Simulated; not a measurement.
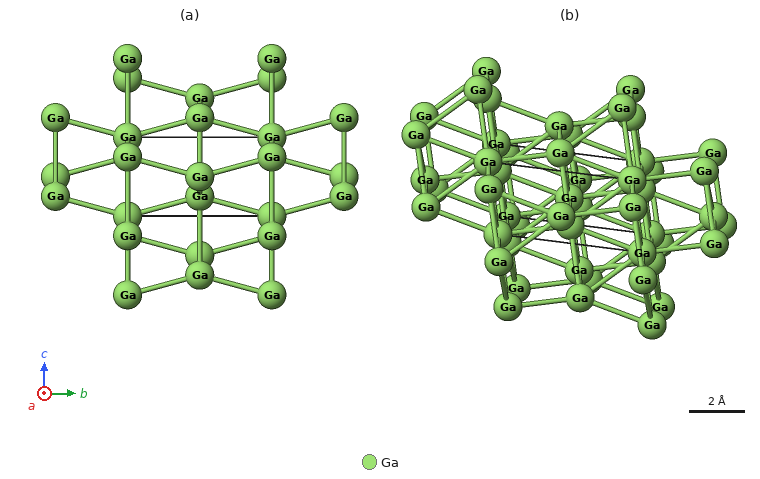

The structure of solid Ga (a generated structure, set up in I4_1/amd) before (left) and after (right) a relaxation, at one scale.

A ball-and-stick model of the conventional cell (2 times the calculation's cell), seen along the a axis. Lengths and directions refer to the drawn axes.

Phase: beta-Sn type.

Theory: DFT, r2SCAN, plane waves (500 eV) with PAW, scalar-relativistic.

The input:
```yaml
crystal:
  lattice:
    - [-2.6609524053, 2.6609524053, 1.4528800133]
    - [2.6609524053, -2.6609524053, 1.4528800133]
    - [2.6609524053, 2.6609524053, -1.4528800133]
  atoms:
    - { symbol: Ga, position: [0.0, 0.0, 0.0] }
    - { symbol: Ga, position: [0.75, 0.25, 0.5] }
hamiltonian:
  xc: r2scan
  pseudopotentials:
    kind: paw
    paw:
      Ga: "pseudopotentials/Ga.paw"
basis:
  ecutwfc: 500
  fft_grid_basis: typed
kpoints:
  mp_grid: { grid: [12, 12, 8], shift: [0, 0, 0] }
magnetization:
  spin_polarized: false
scf:
  occupations: { method: fermi_dirac, width: 0.1 }
relax:
  max_steps: 60
  f_tol: 0.01
  cell: {}
```

Run as
```bash
dft run input.yaml --threads 1 --pin off --max-ram 3584MiB --backend cpu --events-out ev --progress --plain --runs-dir out
```

Q: What changed between the two?

A: The largest moves relative to the cell, 0.068 Å, are those of Ga1 and Ga2. Ga1 goes along [1 −1 0]. The drawn cell changes as follows: a = b 5.322 → 5.370 Å (+0.9 %), c 2.906 → 2.720 Å (−6.4 %), α 90.0° → 104.5°, β 90.0° → 104.5°, γ 90.0° → 95.6°; the volume changes by −11.9 %. Some distances before and after: Ga1–Ga2 3.439 → 2.848 Å, Ga1–Ga1 2.906 → 2.720 Å, Ga1–Ga2 (another image) 2.758 → 2.839 Å, Ga1–Ga2 (another image) 2.758 → 2.705 Å. Among the angles between lasting bonds that change: Ga2–Ga1–Ga2 94.0° → 76.5°, Ga1–Ga1–Ga2 74.7° → 89.8°, Ga1–Ga1–Ga2 105.3° → 90.2°. The space group (tolerance 0.01 Å) goes from I4_1/amd (No. 141) to C2/c (No. 15). Over 12 accepted moves (14 points after the start) the energy falls by 0.196 eV per cell of the calculation. The largest force component goes from 0.0004 to 0.0012 eV/Å. Pressure: −4.29 GPa at the start and −0.01 GPa at the end. The line search rejected the trial step at point 10 of the run, counted from 0. The SCF was repeated once at an unchanged geometry on a basis and grid sized afresh for the cell, which shifted the energy by 0.8 meV per cell of the calculation at most.

Cost: the r2SCAN relaxation behind this (2 atoms in its input) took 11 min of wall time on one thread of Intel Xeon Platinum 8259CL (Skylake/Cascade Lake). The host was shared, so the time is rough. The program was a development build.
